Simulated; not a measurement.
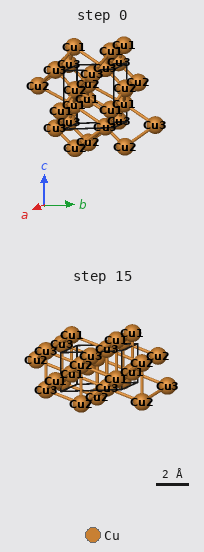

The structure of solid Cu (built on the trigonal selenium_152 type) (coarse preliminary run) before (top) and after (bottom) a relaxation, at one scale.

Style: ball-and-stick. Shown: the cell of the calculation, slightly off an axis.

Case: trigonal selenium type (P3_121, No. 152).

All numbers below come from an electronic-structure code, DFT r2SCAN, scalar-relativistic, plane waves, PAW. Settings: plane-wave cutoff 500 eV; k-point mesh 6 × 6 × 6; occupations gaussian; smearing width 0.1 eV; no spin polarisation; cell and atoms relaxed; force threshold 0.04 eV/Å; at most 70 steps.

> What changed between the two?

The energy falls by 2503 meV per atom in 12 accepted moves (15 points after the start). The largest force component goes from 14 to under 0.0001 eV/Å. Pressure: 85.34 GPa at the start and 0.05 GPa at the end. The line search rejected the trial step at point 11 of the run, counted from 0. The SCF was repeated twice at an unchanged geometry on a basis and grid sized afresh for the cell, which shifted the energy by 5.6 meV per atom at most. The largest moves relative to the cell, 0.43 Å, are those of Cu1, Cu2 and Cu3. Cu1 goes along +a. Cell: a = b 3.291 → 4.005 Å (+21.7 %), c 3.734 → 2.483 Å (−33.5 %). Volume −1.5 %. Among the contacts that change: Cu1–Cu1 3.734 → 2.483 Å, Cu1–Cu2 1.789 → 2.456 Å, Cu1–Cu2 (another image) 2.590 → 2.456 Å. Among the angles between lasting bonds that change: Cu2–Cu1–Cu3 103.1° → 70.8°, Cu2–Cu1–Cu2 78.9° → 109.2°, Cu2–Cu1–Cu3 99.0° → 70.8°. The space group (tolerance 0.01 Å) goes from P3_121 (No. 152) to R-3m (No. 166). The run took roughly 3 core-minutes on a shared host.
